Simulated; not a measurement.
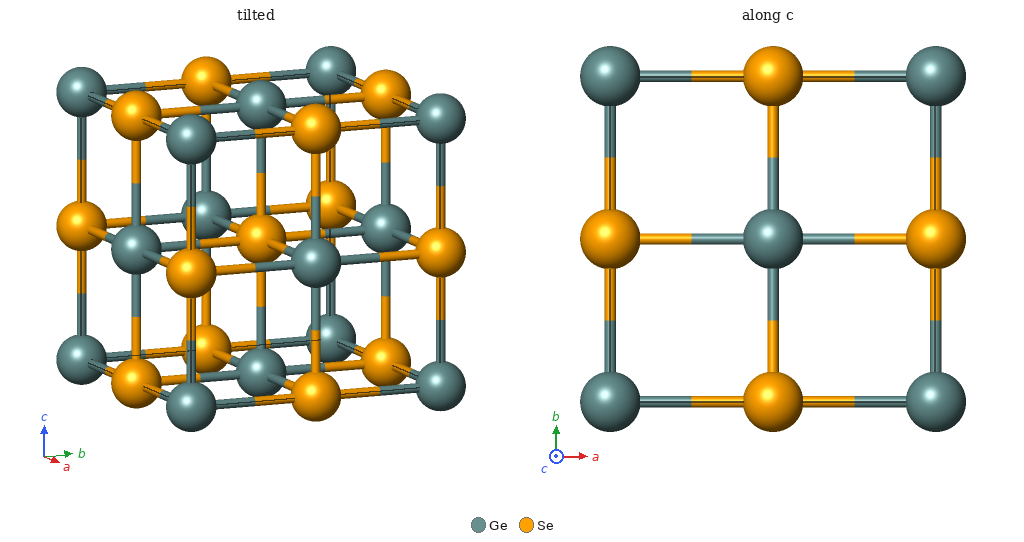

Drawn in the ball-and-stick manner and seen slightly off an axis and along the c axis. Atoms at the boundary of the conventional unit cell (the box) are drawn once for each face, edge or corner they touch. Cell: a = 5.73 Å, b = 5.73 Å, c = 5.73 Å, α = 90.00°, β = 90.00°, γ = 90.00°.

About the cell: it is a generated cell, made by putting these elements into a known structure type (the compound may or may not exist in this form), and it is unrelaxed. The program was used for an electronic-structure calculation on it.

Q: Summary of the structure:

A: The material is GeSe. The lattice is face-centred cubic and the space group Fm-3m (No. 225). Prototype: rock salt (NaCl type). It has 8 atoms to the cell (4 Ge, 4 Se). Around each Ge lie six Se in an octahedral arrangement at about 2.9 Å. Se bonds to six Ge in an octahedral arrangement at about 2.9 Å. The bonds build a three-dimensional framework.

Level of theory and settings: DFT, PAW plane waves, r2SCAN, an energy cutoff of 500 eV, k-points about 0.24 Å⁻¹ apart, Methfessel-Paxton smearing of 0.011 eV, no spin polarisation.

Q: What is the band gap, if any?

A: A semiconductor at this level, with a gap of 0.19 eV on the k-mesh.

Q: Give the Bader charge of each element.

A: Ge +0.73 e; Se -0.73 e.

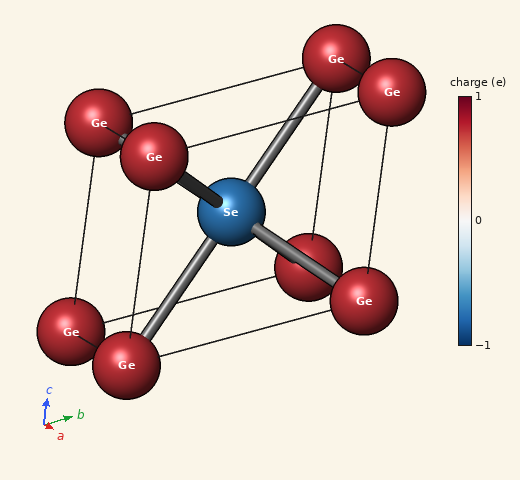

The atoms coloured by those charges. The run's cell of 2 atoms is drawn, so axes and origin can differ from the first picture.

Q: Is this the optimised geometry for these settings?

A: No. All forces vanish to within 0.01 eV/Å. The pressure is -3.2 GPa, so the cell would contract.

Cost: the run behind this (2 atoms in its input) needed 28 s of wall time on one thread (processor not recorded). The program was a development build.
